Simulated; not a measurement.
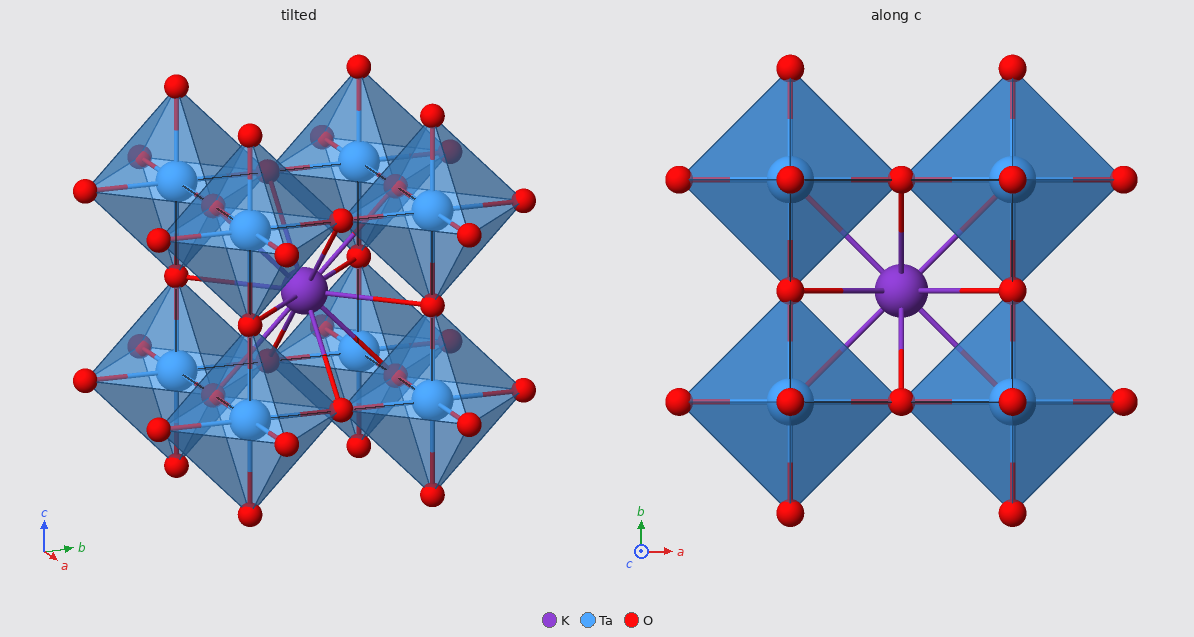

The crystal in a polyhedral representation, seen slightly off an axis and along the c axis. The lines enclose the conventional unit cell; boundary atoms appear with their images. Some atoms of the next cells are drawn as well.

KTaO3, cubic perovskite, space group Pm-3m (No. 221), a = 4.025 Å, b = 4.025 Å, c = 4.025 Å, α = 90.00°, β = 90.00°, γ = 90.00°. Provenance: a structure based on an entry of the Crystallography Open Database. Earlier steps of the study, as a rule a relaxation of our own, may have changed the cell and positions, so they can lie some per cent off the listed ones. An electronic-structure calculation with the program was run on it.

This one geometry was computed with an electronic-structure code (DFT, plane waves, PAW) at three levels of theory: PBE with spin-orbit coupling, r2SCAN and PBE.

Question: Which level gives the highest pressure at this volume, and what does that say about its equilibrium volume?

Answer: Highest: PBE with spin-orbit coupling (-0.2 GPa) and PBE (0.0 GPa), which points to the largest equilibrium volume. Lowest, with the smallest volume: r2SCAN (-5.1 GPa). Levels within 0.5 GPa of each other can't be told apart.

Question: How does the band gap change with the level of theory?

Answer: PBE with spin-orbit coupling: a gap of 2.02 eV, indirect; PBE: a gap of 2.16 eV, indirect; r2SCAN: a gap of 2.56 eV, indirect.

Question: Collect the results in a table.

Answer:
| level | cutoff (eV) | k-mesh of the run's cell | gap (eV) | pressure (GPa) |
| --- | --- | --- | --- | --- |
| PBE with spin-orbit coupling | 420 | 8×8×8 | 2.02 | -0.2 |
| r2SCAN | 500 | 8×8×8 | 2.56 | -5.1 |
| PBE | 420 | 8×8×8 | 2.16 | 0.0 |

Gaps are taken on the k-mesh, the band path or extra points of each run.

Wall times with 5 atoms in the input: PBE single point, 57 s; PBE single point with spin-orbit coupling, 76 s; r2SCAN single point, 2 min. They ran on one thread of Intel Xeon at 2.7 GHz. Launch command: `dft run input.yaml --threads 1 --pin off --max-ram 2560MiB --backend cpu --events-out ev --progress --plain --runs-dir out`. The times give a sense of scale, and aren't a controlled comparison. The hosts were shared, and the program was a development build.
